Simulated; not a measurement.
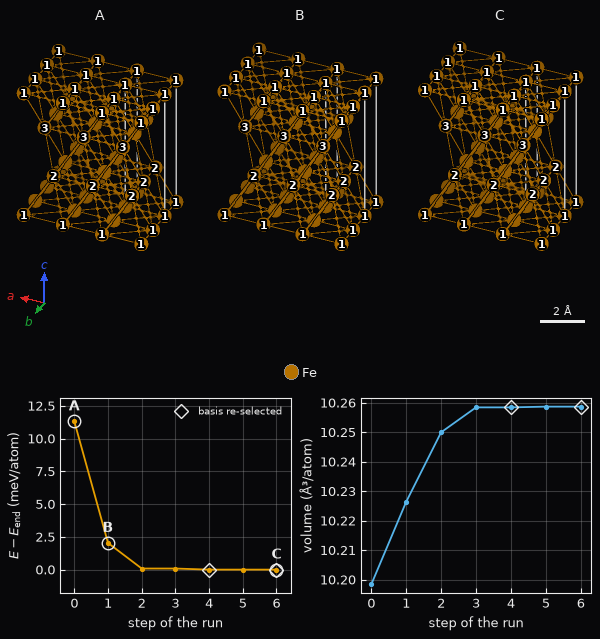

Frames of a relaxation of solid Fe (a generated structure, set up in R-3m), marked on the history of the run. Style: ball-and-stick. Shown: the cell of the calculation, repeated 3 × 3 × 1 with one cell outlined, from a free direction.

Case: stacking ABC.

All numbers below come from an electronic-structure code, DFT PBE, scalar-relativistic, plane waves, PAW. Set-up: plane-wave cutoff 420 eV; k-point mesh 21 × 21 × 8; occupations gaussian; smearing width 0.1 eV; no spin polarisation; cell and atoms relaxed; force threshold 0.01 eV/Å; at most 45 steps.

### Describe the path.

Over 4 accepted moves (6 points after the start) the energy falls by 11.3 meV per atom. All forces vanish by symmetry, so only the cell relaxes. Pressure: 2.06 GPa at the start and 0.00 GPa at the end. At 2 points the geometry stayed and the basis and grid were re-selected for the new cell (energy shift of 0.1 meV per atom at most each time). The atoms keep their places relative to the cell (all moves are under 0.005 Å). The drawn cell changes as follows: a = b 2.461 → 2.439 Å (−0.9 %), c 5.835 → 5.974 Å (+2.4 %); the volume changes by +0.6 %. Some distances before and after: Fe1–Fe2 2.409 → 2.439 Å, Fe1–Fe1 2.461 → 2.439 Å. The space group (tolerance 0.01 Å) goes from R-3m (No. 166) to Fm-3m (No. 225). Cost: 50 s on 2 threads of Arm Neoverse V2, on a shared host, peak memory 0.53 GiB. Energy changes below include the shifts from bases selected anew. From step 0 to 1: volume +0.3 %, energy −9.3 meV per atom. From step 1 to 6: volume +0.3 %, energy −2.0 meV per atom.
